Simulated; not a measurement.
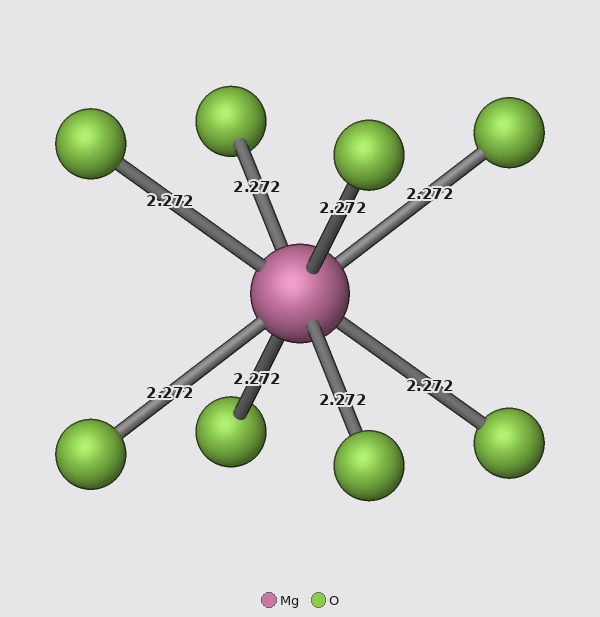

The surroundings of site Mg1 (at 0.000, 0.000, 0.000) in MgO in space group Pm-3m, with bond lengths in Å.

The cell is taken from the input geometry of an electronic-structure calculation (not necessarily at equilibrium); the starting structure was generated, so it need not be a known form of this composition.

```xyz
2
Lattice="2.6233 0.0000 0.0000 0.0000 2.6233 0.0000 0.0000 0.0000 2.6233" Properties=species:S:1:pos:R:3 pbc="T T T"
Mg    0.0000    0.0000    0.0000
O     1.3117    1.3117    1.3117
```

Bond valence s = exp((R0 − d)/b), R0 fitted to published crystal structures with b = 0.37 Å; R0 in Å: Mg2+–O 1.677.

### Calculate the bond-valence sum of Mg1 from the bonds drawn.

8 × 0.200 = 1.60 v.u., against a formal valence of 2: underbonded (bonds long for this ion) by 0.40.

### And over the whole structure?

| site | x, y, z | formal valence | bond-valence sum | difference |
| --- | --- | --- | --- | --- |
| Mg1 | 0.000, 0.000, 0.000 | +2 | 1.62 | -0.38 |
| O1 | 0.500, 0.500, 0.500 | −2 | 1.62 | -0.38 |

These sums include all anions within 5 Å. The global instability index (root mean square of the differences over all atoms) is 0.38 v.u.: above 0.2, which by the usual rule of thumb marks a strained structure, or a parameter that doesn't suit the bond. The cell was not relaxed for this table, and a volume that is off by a few per cent shifts all sums together.

Run time: the r2SCAN single point behind this (2 atoms in its input) took 3.5 s of wall time on 4 threads of Intel Xeon at 2.5 GHz (Skylake/Cascade Lake), with a peak memory of 0.31 GiB. The command was `dft run input.yaml --threads 4 --pin off --max-ram 3686MiB --backend cpu --events-out ev --progress --plain --runs-dir out`. The host was shared, and the program was a development build.
